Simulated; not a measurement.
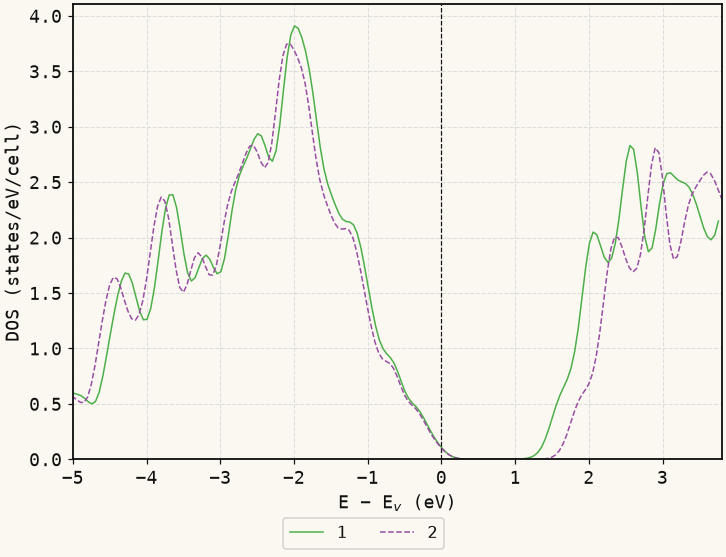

Total densities of states of GaP, space group P6_3mc, 4 atoms in the cell, wurtzite type, uniaxial (z) strain −1.0%, by two methods on the same cell. The curves are built from the levels of the k mesh with Gaussians 0.3 eV wide, which also blur the band edges. Each is counted from its own valence-band top.

Q: Which curve is which? The methods: PBE, r2SCAN.

A: 1 is PBE; 2 is r2SCAN. PBE gives a gap of 1.30 eV and r2SCAN gives a gap of 1.67 eV.

Settings. PBE: DFT, PBE, plane waves, PAW, no spin polarisation, 12×12×4 k mesh, 420 eV cutoff. r2SCAN: DFT, r2SCAN, plane waves, PAW, no spin polarisation, 12×12×4 k mesh, 500 eV cutoff.

Wall times with 4 atoms in the input: PBE single point, 4.9 s; r2SCAN single point, 11 s. They ran on 2 threads of AMD EPYC 7R13 (Zen 3). Each time covers all that its run computed. The hosts were shared, and the program was a development build.
